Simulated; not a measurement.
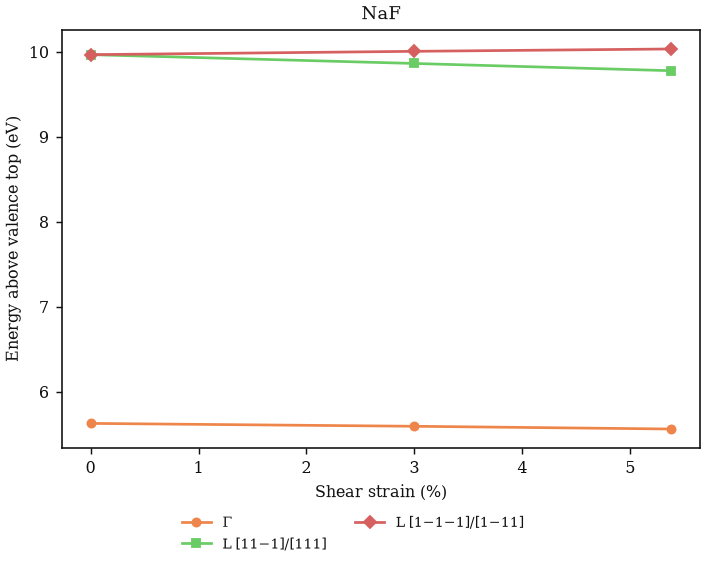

Lowest conduction level at each named k point, counted from the valence-band top at Γ.

System: zincblende NaF, space group F-43m, 2 atoms in the primitive cell, relaxed with r2SCAN; unstrained, cubic a = 5.063 Å. The cell is sheared in the xy plane (engineering strain), and the atoms are relaxed again with r2SCAN. Points keep the names of the unstrained cell; those that the strain makes unlike carry their directions on the cubic axes x, y, z. Method: PBE, built-in PAW set, no spin polarisation, no spin-orbit coupling, 8×8×8 k mesh, 420 eV cutoff, Fermi-Dirac smearing of 0.02 eV.

How does the strain split the L points of the conduction band?

Unstrained, the L points are equivalent. At +5.38 % the lowest conduction level is 9.78 eV at L [11−1]/[111] and 10.03 eV at L [1−1−1]/[1−11] above the valence top, a splitting of 0.26 eV, or 48 meV for each 1 % of strain on average.

Which of these conduction levels is lowest, and does that change?

The lowest is the one at Γ, over the whole range, so among these points the gap stays direct.

The values:
| strain | Γ (eV) | L [11−1]/[111] (eV) | L [1−1−1]/[1−11] (eV) |
| --- | --- | --- | --- |
| 0 % | 5.63 | 9.97 | 9.97 |
| +3 % | 5.59 | 9.86 | 10.01 |
| +5.38 % | 5.56 | 9.78 | 10.03 |

The strain splits the threefold valence top at Γ, and levels count from its highest part. LDA, GGA and most meta-GGA functionals understate gaps. The usual form of NaF is rocksalt.

Time and hardware: 3 timed runs behind this (PBE single point; inputs of 2 atoms) took 1.3 to 2 s of wall time each, on 2 to 4 threads (processor not recorded). Launch command of the longest: `dft run input.yaml --threads 2 --pin off --max-ram 2211MiB --backend cpu --events-out ev --progress --plain --runs-dir out`. The program was a development build.
